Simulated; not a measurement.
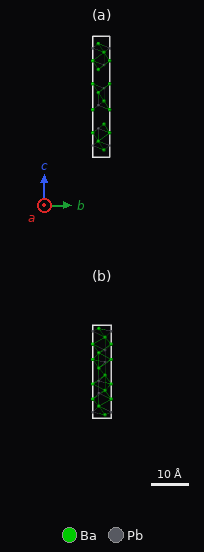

The structure of crystalline Ba$_{2}$Pb (built on the Na2O-166 type type) before (top) and after (bottom) a relaxation, at one scale.

The picture is a ball-and-stick view of the conventional cell (3 times the calculation's cell), seen along the a axis. Lengths and directions refer to the drawn axes.

Level of theory: DFT, PBEsol, plane waves, PAW. (plane-wave cutoff 420 eV; k-point mesh 4 × 4 × 4; occupations fermi dirac; smearing width 0.03 eV; no spin polarisation; cell and atoms relaxed; force threshold 0.01 eV/Å; at most 120 steps)

**What changed between the two?**

The largest moves relative to the cell, 0.82 Å, are those of Pb atoms. Largest moves by element: Pb 0.82 Å, Ba 0.61 Å. The volume changes by −7.9 %, with a = b 5.356 → 5.858 Å (+9.4 %), c 33.221 → 25.570 Å (−23.0 %). Among the contacts that change: Pb–Pb 6.413 → 3.289 Å, Ba–Ba 6.350 → 4.216 Å, Ba–Ba 5.014 → 3.835 Å, Ba–Pb 3.307 → 3.771 Å. New near contacts form: Ba–Ba (5.01 → 3.84 Å), Ba–Ba (6.35 → 4.22 Å), Pb–Pb (6.41 → 3.29 Å). Bond angles that change, for instance: Ba–Ba–Pb 120.4° → 132.2°, Pb–Ba–Pb 107.1° → 115.6°, Ba–Ba–Ba 86.3° → 89.7°. The space group stays R-3m (No. 166). The energy falls by 1.353 eV per cell of the calculation in 11 accepted moves (13 points after the start). Largest force component: 0.91 eV/Å at the start, 0.0067 eV/Å at the end. The pressure goes from 4.39 to −0.01 GPa. The line search rejected the trial step at point 8 of the run, counted from 0. The SCF was repeated once at an unchanged geometry on a basis and grid sized afresh for the cell, which shifted the energy by 1.5 meV per cell of the calculation at most. Cost: 60 s on 2 threads of Arm Neoverse V2 (shared host), peak memory 0.6 GiB.
